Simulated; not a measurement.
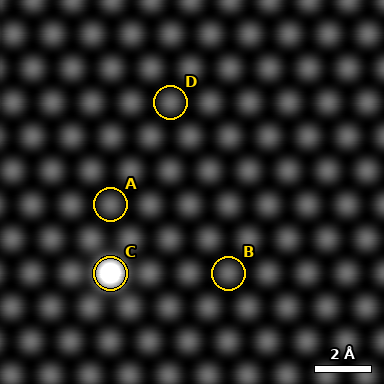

Dark-field STEM-like image of Mn (Fm-3m, No. 225) along [111]. Simulation: incoherent imaging, intensity Z^1.7 per atom, probe width 0.95 Å, thin sample. The probe carries 25 % of its weight in a tail 2.5 times as wide. A slight drift was added.

The sample is 1 repeat (6.1 Å) thick. One point defect was put into the perfect crystal, without relaxing the atoms around it. Brightness is counted from the darkest point of the image. Host structure: a calculation's starting geometry; the starting structure was generated, so it need not be a known form of this composition.

### Which ringed column holds the defect, and does it scatter more or less than its equals?

C; it scatters more. The column holds 1 atom (Mn) through the sample, and one Mn atom is replaced by Tc, so its peak rises to about 345 % of that of its equals.

Timing: the run behind this took 9 s on 2 threads of Arm Neoverse V1. The host was shared, so the time is rough. The program was a development build.
